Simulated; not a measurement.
## KB$_{9}$N$_{9}$: nudged elastic band (part 3 of 3)

KB$_{9}$N$_{9}$ (slab, 19 atoms in the cell); DFT LDA, scalar-relativistic, plane waves, PAW, spin-polarised; cutoff 420 eV, 2×2×1 k-mesh, Fermi–Dirac smearing of 0.02 eV, collinear spins. It belongs to a series of runs on one base structure; here: band between the two ends.

Geometry of the input (Å; fractional positions):
```
7.5300  0.0000  0.0000
-3.7650  6.5212  0.0000
0.0000  0.0000  12.0000
B  0.0009  0.0017  0.0815
N  0.2232  0.1129  0.0814
B  0.0012  0.3352  0.0812
N  0.2232  0.4463  0.0810
B  0.0010  0.6687  0.0812
N  0.2232  0.7796  0.0811
B  0.3337  0.0015  0.0813
N  0.5566  0.1130  0.0825
B  0.3341  0.3352  0.0813
N  0.5565  0.4463  0.0811
B  0.3343  0.6684  0.0812
N  0.5566  0.7796  0.0811
B  0.6679  0.0015  0.0813
N  0.8899  0.1129  0.0814
B  0.6679  0.3357  0.0805
N  0.8899  0.4463  0.0811
B  0.6678  0.6687  0.0813
N  0.8899  0.7796  0.0812
K  0.5917  0.1894  0.3570
```

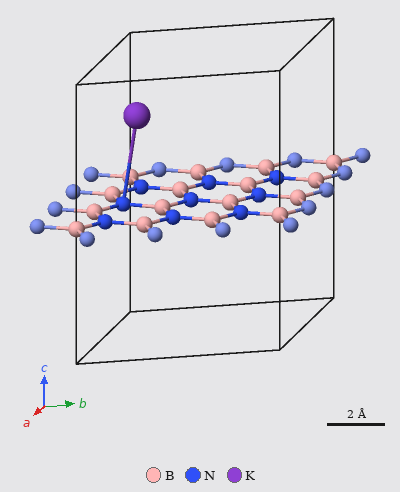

Figure 1. The structure as given in the input (ball-and-stick view of the cell of the calculation, with the vacuum cut short, seen slightly off an axis; neighbours outside the cell are drawn fainter).

Output, continued
```
--- Forces (eV/Å), atoms counted from 1 ---
  atom   1  B      0.01550214     0.00511836    -0.00941366
  atom   2  N      0.00239064    -0.00425195     0.00824524
  atom   3  B      0.02284698     0.00132606    -0.00483553
  atom   4  N     -0.00553161     0.00567760     0.00408619
[...]
  atom   5  B     -0.00168174     0.01586450     0.00039818
  atom   6  N      0.00261085    -0.00194828     0.00399820
  atom   7  B     -0.02684340     0.00241276    -0.00842787
  atom   8  N      0.01883609     0.00084368     0.00073863
  atom   9  B     -0.00042762    -0.00762361    -0.00673111
  atom  10  N      0.00997471     0.00080630    -0.00502573
  atom  11  B     -0.00563910    -0.01174621     0.00161607
  atom  12  N     -0.00367274     0.01014922    -0.00822134
  atom  13  B      0.01367395    -0.00741035     0.01739620
  atom  14  N     -0.02117566    -0.00111795    -0.00127999
  atom  15  B     -0.02504524     0.01684594     0.00994304
  atom  16  N     -0.00620169    -0.01088740     0.00570044
  atom  17  B      0.00752593    -0.00868269    -0.00005222
  atom  18  N     -0.00008999    -0.00476545     0.00399930
  atom  19  K      0.00291211    -0.00061577    -0.01244488
  max |Σ_I F_I| component: 3.11e-4 eV/Å
--- Band table (eV; the first three rows and the last of 8) ---
  k-point 0 ↑: bands = ["-31.6007", "-20.2279", "-18.3314", "-18.3045", "-18.2978", "-18.2750", "-18.2719", "-18.2591", "-16.5493", "-16.5460", "-15.2772", "-15.2659", "-15.2633", "-10.7476", "-10.7436", "-9.8811", "-9.8754", "-9.6412", "-9.6387", "-9.6320", "-9.6199", "-9.6163", "-9.6134", "-8.1029", "-6.4227", "-6.4177", "-6.4109", "-6.4002", "-6.3946", "-6.3884", "-5.5225", "-5.4727", "-5.4603", "-5.4085", "-5.3996", "-5.3805", "-4.1692", "-4.1689", "-2.8256", "-2.8106", "0.5883", "1.6927", "1.7136", "2.5348", "2.6141", "3.5606", "3.5880", "3.6177", "3.6710", "3.8018", "4.0532", "4.0912", "4.1650", "4.2551", "4.2839", "4.3081", "4.5907", "4.6671", "4.8193", "5.5506"]
  k-point 1 ↑: bands = ["-31.6007", "-19.7202", "-19.6872", "-18.7235", "-18.7183", "-17.2583", "-17.2399", "-17.2256", "-17.2135", "-17.1323", "-15.2773", "-15.2660", "-15.2634", "-11.6380", "-10.8414", "-10.8340", "-10.8124", "-10.8070", "-8.2875", "-8.2818", "-8.1127", "-8.1101", "-8.0930", "-8.0900", "-7.4275", "-7.3590", "-6.9571", "-6.7339", "-6.7314", "-6.1153", "-6.0908", "-6.0503", "-6.0402", "-5.0615", "-5.0456", "-3.9528", "-3.9215", "-3.8837", "-3.8782", "-3.7224", "1.2107", "1.7657", "1.8654", "2.4255", "2.4374", "2.5380", "2.5423", "3.1277", "3.2327", "3.3296", "3.3633", "3.3936", "3.5673", "4.1973", "4.6541", "4.7143", "4.7685", "5.0002", "5.3009", "5.5512"]
  k-point 2 ↑: bands = ["-31.6007", "-19.7211", "-19.6862", "-18.7242", "-18.7178", "-17.2589", "-17.2412", "-17.2195", "-17.2168", "-17.1329", "-15.2773", "-15.2659", "-15.2634", "-11.6379", "-10.8420", "-10.8338", "-10.8117", "-10.8077", "-8.2864", "-8.2828", "-8.1151", "-8.1057", "-8.0953", "-8.0895", "-7.4283", "-7.3581", "-6.9574", "-6.7338", "-6.7314", "-6.1142", "-6.0917", "-6.0487", "-6.0419", "-5.0620", "-5.0455", "-3.9594", "-3.9136", "-3.8857", "-3.8765", "-3.7233", "1.2102", "1.7782", "1.8559", "2.3943", "2.4750", "2.5186", "2.5548", "3.1234", "3.2355", "3.3295", "3.3677", "3.3893", "3.5658", "4.2023", "4.6382", "4.6977", "4.7747", "5.0318", "5.2968", "5.5477"]
  k-point 3 ↓: bands = ["-31.5769", "-19.7194", "-19.6846", "-18.7215", "-18.7174", "-17.2561", "-17.2360", "-17.2274", "-17.2112", "-17.1320", "-15.2411", "-15.2285", "-15.2260", "-11.6363", "-10.8409", "-10.8284", "-10.8143", "-10.8055", "-8.2872", "-8.2796", "-8.1101", "-8.1089", "-8.0910", "-8.0902", "-7.4192", "-7.3523", "-6.9562", "-6.7331", "-6.7294", "-6.1131", "-6.0902", "-6.0433", "-6.0349", "-5.0622", "-5.0430", "-3.9463", "-3.9139", "-3.8855", "-3.8705", "-3.7199", "1.4799", "1.7892", "2.0380", "2.4353", "2.4693", "2.5413", "2.5518", "3.3391", "3.4208", "3.4641", "3.5137", "3.5387", "3.6552", "4.3961", "4.7388", "4.7953", "4.8994", "5.1370", "5.4142", "5.6607"]
this run last wrote the band of iteration 2 to [file]
--- NEB band (5 images, 2 band iterations, 366 SCF iterations) ---
  forward barrier  = -0.001046 eV
  backward barrier = -0.001046 eV
  lagrangian_above_aufbau_ev (what the smearing adds, to first order; not taken off the barriers): saddle image -0.009428 eV, end points -0.009466 and -0.009466 eV
  climbing image's point = of a kind that is not told: the force calls were inconclusive, a negative curvature could not be distinguished from the path's own, the only one lies far off the path, or fixed occupations may fill a level only in part (lowest curvatures found: -0.01 and 0.01 eV/Å²)
  energies are F+E_penalty+E_count in eV, relative to image 0
  image     s (Å)  Δ vs image 0  max|band force component| (eV/Å)     M (μB)  M_abs (μB)
      0    0.0000      0.000000                                 —    +0.5000      0.5051
  *   1    0.5877     -0.001046                          2.652e-2    +0.5000      0.5050
      2    1.2062     -0.002393                          3.660e-2    +0.5000      0.5050
      3    1.8247     -0.001283                          2.711e-2    +0.5000      0.5050
      4    2.4435     -0.000000                                 —    +0.5000      0.5051
  climbing-image geometry (image 1):
  cell:  # Å, volume = 589.2530 Å³
    - [7.53, 0.0, 0.0]
    - [-3.765, 6.521171, 0.0]
    - [0.0, 0.0, 12.0]
  atoms:
    - { symbol: B, position: [0.0011900679006548278, 0.0016669074837087786, 0.0815726730058075] }
    - { symbol: N, position: [0.2233671065697745, 0.11293217312768193, 0.08141871548977572] }
    - { symbol: B, position: [0.0014277628833372358, 0.33529607365335845, 0.08129428300150078] }
    - { symbol: N, position: [0.22338631658030855, 0.4462906597241204, 0.08108715258276099] }
    - { symbol: B, position: [0.0012419262510497409, 0.6687608182377, 0.08139239524976274] }
    - { symbol: N, position: [0.2233672094232748, 0.7796319506638838, 0.0813064010244944] }
    - { symbol: B, position: [0.3339949183057954, 0.0015611860287512598, 0.08163423023932051] }
    - { symbol: N, position: [0.5567854208737395, 0.11303109763064008, 0.08233626796439811] }
    - { symbol: B, position: [0.33437229960931236, 0.3351664698373269, 0.081309520318816] }
    - { symbol: N, position: [0.5567083103351871, 0.44629429438700163, 0.08095625518506888] }
    - { symbol: B, position: [0.3344381497882678, 0.6684680458256733, 0.0812235256548543] }
    - { symbol: N, position: [0.5567101358342161, 0.7796042553109342, 0.08100752926222982] }
    - { symbol: B, position: [0.6678808413260405, 0.001462938081115, 0.08087830773377837] }
    - { symbol: N, position: [0.8900269573900795, 0.11295316487092939, 0.08158318996770939] }
    - { symbol: B, position: [0.667914590761851, 0.3355957598960964, 0.08055619276089195] }
    - { symbol: N, position: [0.8900099201535029, 0.44626195142927183, 0.0813843085832571] }
    - { symbol: B, position: [0.667950051149065, 0.6686335258347555, 0.08119912201863749] }
    - { symbol: N, position: [0.8900587409908456, 0.7796314503992936, 0.0812740039561852] }
    - { symbol: K, position: [0.671845691373698, 0.18910448757775747, 0.35658531600075066] }
```

The last band as extended XYZ (Å, eV, eV/Å)
```
19
Lattice="7.5300 0.0000 0.0000 -3.7650 6.5212 0.0000 0.0000 0.0000 12.0000" Properties=species:S:1:pos:R:3:forces:R:3 image=0 energy=-6232.05524
B     0.0005    0.0109    0.9777   -0.0004   0.0000  -0.0050
N     1.2555    0.7363    0.9768    0.0026  -0.0005  -0.0013
B    -1.2530    2.1857    0.9750   -0.0046   0.0025   0.0005
N     0.0005    2.9102    0.9726    0.0001   0.0013   0.0037
B    -2.5100    4.3607    0.9750   -0.0032  -0.0047   0.0009
N    -1.2546    5.0839    0.9734    0.0044   0.0018   0.0012
B     2.5075    0.0096    0.9754   -0.0023   0.0036   0.0062
N     3.7655    0.7372    0.9904   -0.0003  -0.0060   0.0006
B     1.2539    2.1857    0.9750    0.0043   0.0028   0.0007
N     2.5106    2.9102    0.9737    0.0020  -0.0038   0.0017
B     0.0005    4.3589    0.9746    0.0002  -0.0031  -0.0050
N     1.2556    5.0839    0.9735   -0.0045   0.0015   0.0013
B     5.0235    0.0097    0.9757    0.0027   0.0038   0.0063
N     6.2755    0.7363    0.9768   -0.0023  -0.0005  -0.0014
B     3.7656    2.1888    0.9666    0.0004   0.0112  -0.0070
N     5.0204    2.9102    0.9734   -0.0021  -0.0037   0.0015
B     2.5110    4.3608    0.9751    0.0030  -0.0042   0.0009
N     3.7655    5.0840    0.9749    0.0001   0.0013   0.0012
K     3.7421    1.2350    4.2846   -0.0002  -0.0033  -0.0074
19
Lattice="7.5300 0.0000 0.0000 -3.7650 6.5212 0.0000 0.0000 0.0000 12.0000" Properties=species:S:1:pos:R:3:forces:R:3 image=1 energy=-6232.05629
B     0.0027    0.0109    0.9789    0.0155   0.0051  -0.0094
N     1.2568    0.7365    0.9770    0.0024  -0.0043   0.0082
B    -1.2516    2.1865    0.9755    0.0228   0.0013  -0.0048
N     0.0018    2.9103    0.9730   -0.0055   0.0057   0.0041
B    -2.5085    4.3611    0.9767   -0.0017   0.0159   0.0004
N    -1.2534    5.0841    0.9757    0.0026  -0.0019   0.0040
B     2.5091    0.0102    0.9796   -0.0268   0.0024  -0.0084
N     3.7670    0.7371    0.9880    0.0188   0.0008   0.0007
B     1.2559    2.1857    0.9757   -0.0004  -0.0076  -0.0067
N     2.5117    2.9104    0.9715    0.0100   0.0008  -0.0050
B     0.0015    4.3592    0.9747   -0.0056  -0.0117   0.0016
N     1.2568    5.0839    0.9721   -0.0037   0.0101  -0.0082
B     5.0236    0.0095    0.9705    0.0137  -0.0074   0.0174
N     6.2766    0.7366    0.9790   -0.0212  -0.0011  -0.0013
B     3.7659    2.1885    0.9667   -0.0250   0.0168   0.0099
N     5.0216    2.9101    0.9766   -0.0062  -0.0109   0.0057
B     2.5123    4.3603    0.9744    0.0075  -0.0087  -0.0001
N     3.7668    5.0841    0.9753   -0.0001  -0.0048   0.0040
K     4.3470    1.2332    4.2790    0.0029  -0.0006  -0.0124
19
Lattice="7.5300 0.0000 0.0000 -3.7650 6.5212 0.0000 0.0000 0.0000 12.0000" Properties=species:S:1:pos:R:3:forces:R:3 image=2 energy=-6232.05763
B     0.0032    0.0104    0.9807    0.0262   0.0049  -0.0133
N     1.2563    0.7363    0.9774    0.0011  -0.0057   0.0119
B    -1.2522    2.1873    0.9729    0.0366   0.0085   0.0007
N     0.0015    2.9102    0.9721   -0.0095   0.0056  -0.0001
B    -2.5086    4.3611    0.9774   -0.0008   0.0236   0.0000
N    -1.2537    5.0839    0.9758    0.0009  -0.0040   0.0050
B     2.5094    0.0104    0.9801   -0.0304   0.0034  -0.0106
N     3.7666    0.7366    0.9833    0.0296   0.0008   0.0008
B     1.2563    2.1854    0.9758   -0.0018  -0.0098  -0.0083
N     2.5112    2.9102    0.9715    0.0107   0.0041  -0.0007
B     0.0010    4.3595    0.9742   -0.0089  -0.0153   0.0014
N     1.2564    5.0837    0.9708   -0.0008   0.0144  -0.0123
B     5.0214    0.0092    0.9674    0.0048  -0.0120   0.0253
N     6.2760    0.7366    0.9841   -0.0297  -0.0005  -0.0025
B     3.7648    2.1874    0.9715   -0.0347   0.0126   0.0041
N     5.0213    2.9099    0.9786   -0.0017  -0.0145   0.0111
B     2.5118    4.3595    0.9741    0.0091  -0.0130   0.0009
N     3.7665    5.0840    0.9759   -0.0010  -0.0055   0.0060
K     4.9819    1.2365    4.2761    0.0003   0.0024  -0.0198
19
Lattice="7.5300 0.0000 0.0000 -3.7650 6.5212 0.0000 0.0000 0.0000 12.0000" Properties=species:S:1:pos:R:3:forces:R:3 image=3 energy=-6232.05652
B     0.0035    0.0102    0.9801    0.0262   0.0029  -0.0095
N     1.2559    0.7364    0.9771   -0.0017  -0.0044   0.0086
B    -1.2531    2.1883    0.9674    0.0273   0.0153   0.0082
N     0.0010    2.9103    0.9714   -0.0097   0.0016  -0.0046
B    -2.5088    4.3611    0.9769    0.0011   0.0171   0.0000
N    -1.2541    5.0840    0.9753    0.0001  -0.0044   0.0040
B     2.5099    0.0108    0.9789   -0.0179   0.0047  -0.0093
N     3.7661    0.7365    0.9792    0.0224  -0.0008  -0.0006
B     1.2567    2.1856    0.9756   -0.0003  -0.0078  -0.0063
N     2.5109    2.9103    0.9728    0.0062   0.0054   0.0030
B     0.0004    4.3601    0.9742   -0.0077  -0.0099   0.0006
N     1.2559    5.0838    0.9718    0.0030   0.0107  -0.0086
B     5.0192    0.0094    0.9700   -0.0103  -0.0081   0.0177
N     6.2756    0.7370    0.9880   -0.0205   0.0005   0.0003
B     3.7643    2.1865    0.9751   -0.0242   0.0030  -0.0032
N     5.0211    2.9101    0.9770    0.0050  -0.0115   0.0071
B     2.5112    4.3592    0.9746    0.0061  -0.0116   0.0018
N     3.7661    5.0841    0.9759   -0.0023  -0.0027   0.0044
K     5.6169    1.2345    4.2788   -0.0029  -0.0001  -0.0138
19
Lattice="7.5300 0.0000 0.0000 -3.7650 6.5212 0.0000 0.0000 0.0000 12.0000" Properties=species:S:1:pos:R:3:forces:R:3 image=4 energy=-6232.05524
B     0.0035    0.0097    0.9757    0.0027   0.0038   0.0063
N     1.2555    0.7363    0.9768   -0.0023  -0.0005  -0.0014
B    -1.2544    2.1888    0.9666    0.0004   0.0112  -0.0070
N     0.0004    2.9102    0.9734   -0.0021  -0.0037   0.0015
B    -2.5090    4.3608    0.9751    0.0030  -0.0042   0.0009
N    -1.2545    5.0840    0.9749    0.0001   0.0013   0.0012
B     2.5105    0.0109    0.9777   -0.0004   0.0000  -0.0050
N     3.7655    0.7363    0.9768    0.0026  -0.0005  -0.0013
B     1.2570    2.1857    0.9750   -0.0046   0.0025   0.0005
N     2.5105    2.9102    0.9726    0.0001   0.0013   0.0037
B     0.0000    4.3607    0.9750   -0.0032  -0.0047   0.0009
N     1.2554    5.0839    0.9734    0.0044   0.0018   0.0012
B     5.0175    0.0096    0.9754   -0.0023   0.0036   0.0062
N     6.2755    0.7372    0.9904   -0.0003  -0.0060   0.0006
B     3.7639    2.1857    0.9750    0.0044   0.0028   0.0007
N     5.0206    2.9102    0.9737    0.0020  -0.0038   0.0017
B     2.5105    4.3589    0.9746    0.0002  -0.0031  -0.0050
N     3.7656    5.0839    0.9735   -0.0045   0.0015   0.0013
K     6.2521    1.2350    4.2846   -0.0002  -0.0033  -0.0074
```

Cost: the LDA path search behind this (19 atoms in its input) took 6.2 min of wall time on 2 threads of Arm Neoverse V1, with a peak memory of 1.8 GiB. Command: `dft run input.yaml --threads 2 --pin off --max-ram 5120MiB --backend cpu --events-out ev --progress --plain --runs-dir out`. The host was shared, so the time is rough. The program was a development build.
